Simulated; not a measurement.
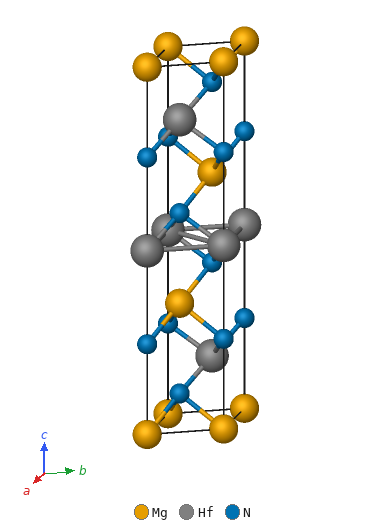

This ball-and-stick model is shown slightly off an axis. Thin lines show the conventional unit cell, with boundary atoms drawn in all their periodic places.

HfMgN$_{2}$, space group R-3m (No. 166), a = 3.181 Å, b = 3.181 Å, c = 15.351 Å, α = 90.00°, β = 90.00°, γ = 120.00°. The structure comes from a structure type filled with these elements by a generator (whether the compound takes this form wasn't checked). Earlier steps of the study may have refined or changed the cell and positions. It was run through an electronic-structure code as a DFT input.

This one geometry was computed with an electronic-structure code (DFT, plane waves, PAW) at three levels of theory: PBE, HSE06 and r2SCAN. It was relaxed beforehand with r2SCAN.

### Which level gives the highest pressure at this volume, and what does that say about its equilibrium volume?

Highest: PBE (3.8 GPa), which points to the largest equilibrium volume. Lowest, with the smallest volume: HSE06 (-0.3 GPa) and r2SCAN (0.0 GPa). Levels within 0.5 GPa of each other can't be told apart.

### How does the band gap change with the level of theory?

PBE: a gap of 1.18 eV, indirect; r2SCAN: a gap of 1.58 eV, indirect; HSE06: a gap of 2.18 eV, indirect.

### Collect the results in a table.

| level | cutoff (eV) | k-mesh of the run's cell | gap (eV) | pressure (GPa) |
| --- | --- | --- | --- | --- |
| PBE | 420 | 10×10×10 | 1.18 | 3.8 |
| HSE06 | 420 | 6×6×6 | 2.18 | -0.3 |
| r2SCAN | 500 | 10×10×10 | 1.58 | 0.0 |

Gaps are taken on the k-mesh, the band path or extra points of each run.

Wall-clock times with 4 atoms in the input: PBE single point, 13 s; r2SCAN single point, 33 s; HSE06 single point, 7.8 min. They ran on 2 threads (processor not recorded). This isn't a like-for-like benchmark. The program was a development build.
